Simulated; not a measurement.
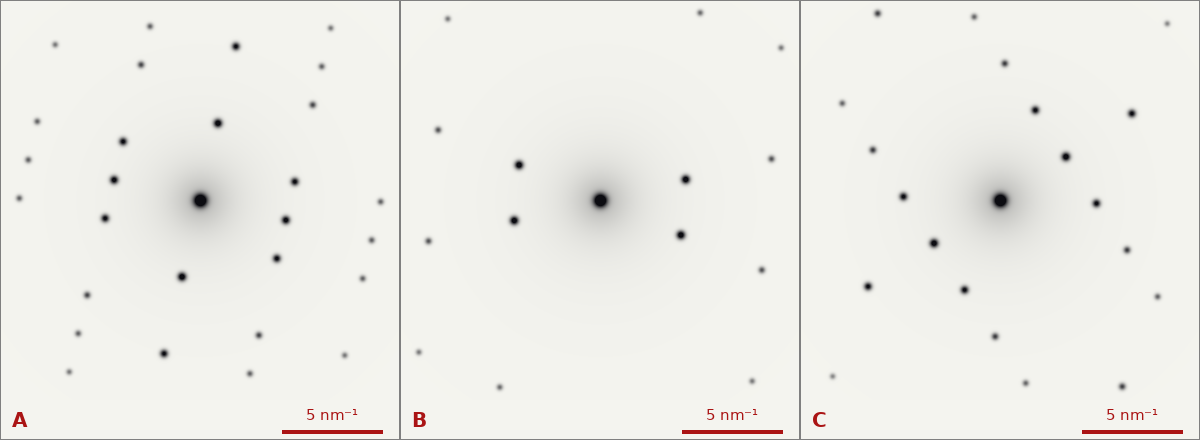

The patterns are kinematic simulations for 200 kV electrons (no multiple scattering; isotropic B = 0.5 Å²).

All three come from Al, space group Pm-3n (No. 223), a = 5.07 Å. Structure: the input geometry of an electronic-structure calculation (not necessarily at equilibrium); the starting structure was generated, so it need not be a known form of this composition.

| atom | site | symmetry | x | y | z |
| --- | --- | --- | --- | --- | --- |
| Al | 2a | m-3. | 0.0000 | 0.0000 | 0.0000 |
| Al | 6c | -4m.2 | 0.2500 | 0.0000 | 0.5000 |

Question: Assign the zone axes [110], [210], [221] to A, B and C.

Answer: A is [210]: rectangular net of 0 0 1 (itself extinct) at d = 5.07 Å and 1 -2 0 at d = 2.27 Å, at 90.0°. B is [221]: centred rectangular net of 1 -1 0 (itself too weak to see) at d = 3.59 Å and 1 0 -2 at d = 2.27 Å, at 71.6°. C is [110]: rectangular net of 1 -1 0 (itself too weak to see) at d = 3.59 Å and 0 0 2 at d = 2.54 Å, at 90.0°.

Cost: the calculation behind this (8 atoms in its input) took 8.4 s of wall time on 2 threads (processor not recorded). The program was a development build.
